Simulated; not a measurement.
AlGaAs₂

The calculation's input:

```
crystal:
  lattice:
    - [4.0583972, 0.0, 0.0]
    - [0.0, 4.0583972, 0.0]
    - [0.0, 0.0, 5.7334923]
  atoms:
    - { symbol: Al, position: [0.5, 0.5, 0.5] }
    - { symbol: Ga, position: [0.0, 0.0, 0.0] }
    - { symbol: As, position: [0.5, 0.0, 0.251707] }
    - { symbol: As, position: [0.0, 0.5, 0.748293] }
basis:
  ecutwfc: 420
kpoints:
  mp_grid: { grid: [8, 8, 6] }
  band_path:
    path:
      - [[0.0, 0.0, 0.0], [0.0, 0.5, 0.0], [0.5, 0.5, 0.0], [0.0, 0.0, 0.0], [0.0, 0.0, 0.5], [0.0, 0.5, 0.5], [0.5, 0.5, 0.5], [0.0, 0.0, 0.5]]
      - [[0.0, 0.5, 0.0], [0.0, 0.5, 0.5]]
      - [[0.5, 0.5, 0.0], [0.5, 0.5, 0.5]]
    npoints: 14
hamiltonian:
  xc: pbe
scf:
  occupations: { method: gaussian, width: 0.02 }
  n_extra_bands: 10
output:
  forces: true
  stress: true
  eigenvalues: true
  populations: true
  dos: { projected: true, de: 0.02, nscf_kmesh: { grid: [12, 12, 9] } }
  bader: true
  write_density: true
  write_potential: true
  elf: true
  volumetric_format: npy
```

Run with:

```sh
dft run input.yaml --threads 1 --pin off --max-ram 3072MiB --backend cpu --events-out ev --progress --plain --runs-dir out
```

Below, planes, directions and counts refer to the conventional cell (a = 4.06 Å, b = 4.06 Å, c = 5.73 Å, α = 90.00°, β = 90.00°, γ = 90.00°).

Space group P-4m2; a structure generated by program, which may or may not match a known phase.

Method: DFT PBE, scalar-relativistic, plane waves, PAW.

In a PAW calculation such maps are meaningful between the atoms, not at the nuclei.

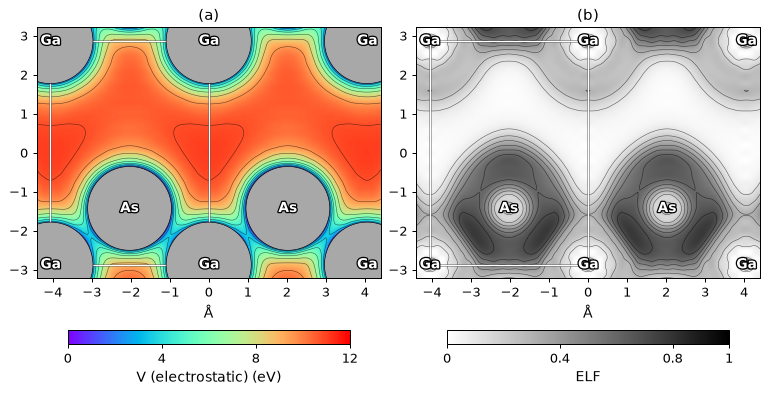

Figure 1. (a) electrostatic potential (local pseudopotential plus Hartree) felt by an electron; (b) electron localisation function on the (010) plane of the conventional cell. Grey discs cover the atomic cores in the potential map.

Describe what can be read from this map.

- The plane passes through Ga and As nuclei.
- Ga–As (2.49 Å): the ELF peaks at about 0.80 between the atoms (localised, covalent bonding).
- The features right at Ga lie inside the PAW spheres, where the map follows smoothed inner orbitals and isn't to be read closely.
- Outside the cores the potential energy rises away from the atoms and is highest about 2.5 Å from the nearest atoms; its zero is arbitrary.

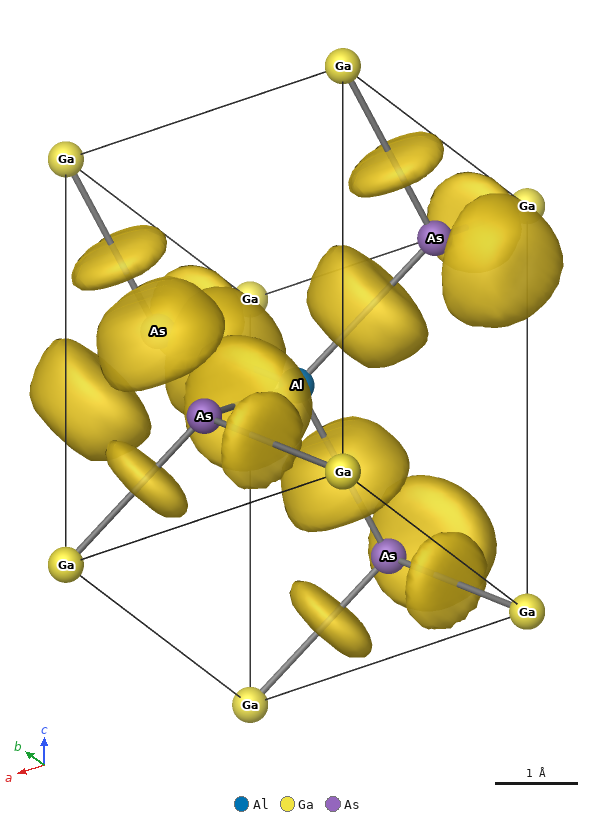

Figure 2. Isosurface of the electron localisation function at 0.7 (yellow), seen at an oblique angle. Only the valence region is drawn (cores and ρ < 0.01 e/Å³ removed). Sticks mark near contacts.

What do the ELF domains correspond to?

At this value the surface marks out four regions between bonded Al–As atoms (shared pairs) and four regions between bonded As–Ga atoms (shared pairs), counted in one cell of 4 atoms. Regions shared between cells count once. Along the contacts the grid gives the following. Al–As (2.48 Å): the ELF peaks at about 0.95 between the atoms; a shared electron pair.

Does the calculation give a band gap?

It is gapped, with a Kohn–Sham gap of 0.86 eV on the k-point mesh, an upper bound to the gap of this method.

How much charge does the calculation move between the atoms?

Electrons move from Al and Ga towards As. Bader charges: Al +1.94, Ga +0.69 and As −1.32 e.

Run time: the PBE single point behind this (4 atoms in its input) took 2.1 min on one thread of Intel Xeon Platinum 8259CL (Skylake/Cascade Lake), with a peak memory of 0.6 GiB. The host was shared, so the time is rough. The program was a development build.
